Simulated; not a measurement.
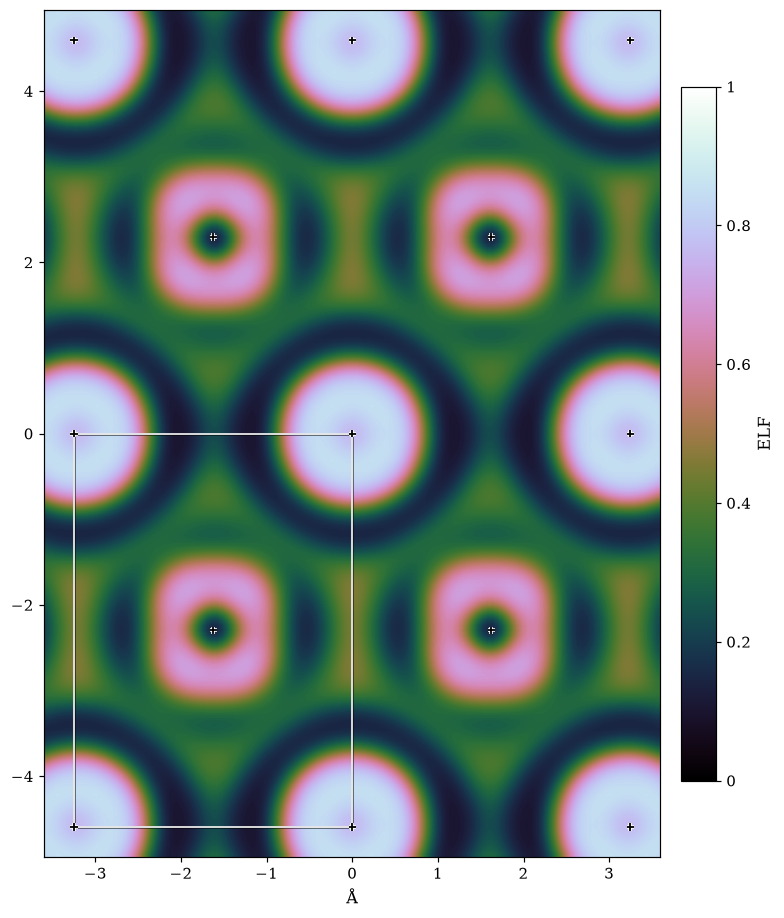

The ELF on a plane through atoms (crosses mark nuclei in the plane).

Method: DFT PBE, spin-orbit coupling, plane waves, PAW.

Candidates:
A. HfRu, a = 3.25 Å, b = 3.25 Å, c = 3.25 Å, α = 90.00°, β = 90.00°, γ = 90.00°. Space group Pm-3m; started from the CsCl prototype.
B. PbF$_{2}$, a = 6.00 Å, b = 6.00 Å, c = 6.00 Å, α = 90.00°, β = 90.00°, γ = 90.00°. Space group Fm-3m; started from the fluorite prototype.

Q: Which candidate gave the map?

A: Candidate A: HfRu on the (101) plane of the conventional cell, which holds Hf and Ru. Hf–Ru (2.81 Å): the ELF is about 0.25 at the midpoint (no localised pair shows between them).

Timing: of two timed runs behind this (PBE single point with spin-orbit coupling), the shorter took 14 s of wall time and the longer 20 s, on 2 threads of Arm Neoverse V1. Shared hosts; development build.
